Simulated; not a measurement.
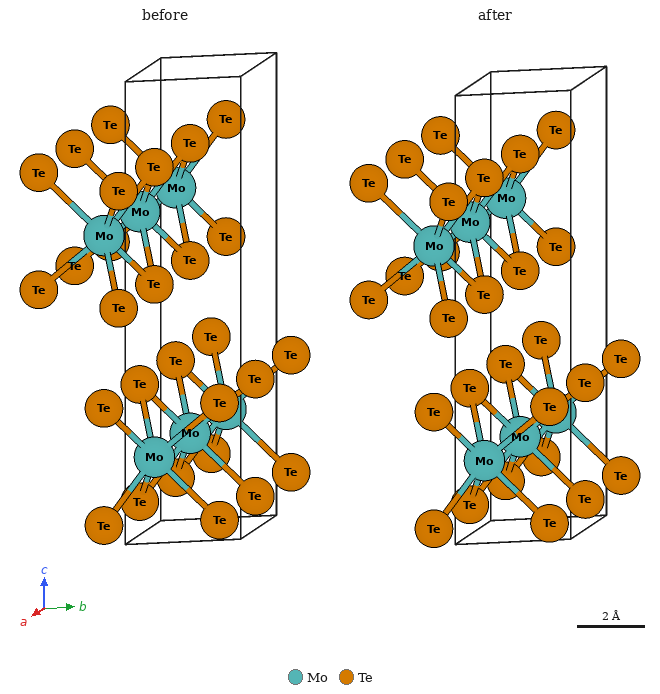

Left: a crystal of Te$_{2}$Mo (built on the 2H (MoS2) bulk type). Right: the same structure after one change, at the same scale. A ball-and-stick model of the cell of the calculation, repeated 3 × 1 × 1 with one cell outlined, seen slightly off an axis.

These are results of an electronic-structure code, DFT, r2SCAN, plane waves, PAW, not measurements. Settings: plane-wave cutoff 500 eV; k-point mesh 12 × 12 × 2; occupations fixed; no spin polarisation.

### Which change leads from the left to the right?

The cell is strained by −3.0 % along c and none across it (volume −3.0 %) and the Te atoms are displaced by 0.05 Å relative to the cell. No relaxation follows.

### And its effect?

Near-neighbour distances before and after: Mo–Te 2.721 → 2.716 Å. The space group stays P6_3/mmc (No. 194). The energy rises by 10.2 meV per atom. Pressure: 1.2 GPa before, 2.1 GPa after. The principal stresses (compression positive) are 2.9 GPa along c and 1.7 GPa across it. The largest forces, 0.031 eV/Å, act on 4 Te atoms of the calculation's cell. The band gap goes from 0.88 to 0.72 eV.

Limits of the set-up: without a dispersion correction the spacing of layers or molecules that only dispersion holds together is unreliable.

Cost: two timed runs behind this (r2SCAN single point; inputs of 6 atoms) took 12 s of wall time each, on 2 threads of AMD EPYC 7R13 (Zen 3). Launch command: `dft run input.yaml --threads 2 --pin off --max-ram 20275MiB --backend cpu --events-out ev --progress --plain --runs-dir out`. The hosts were shared, and the program was a development build.
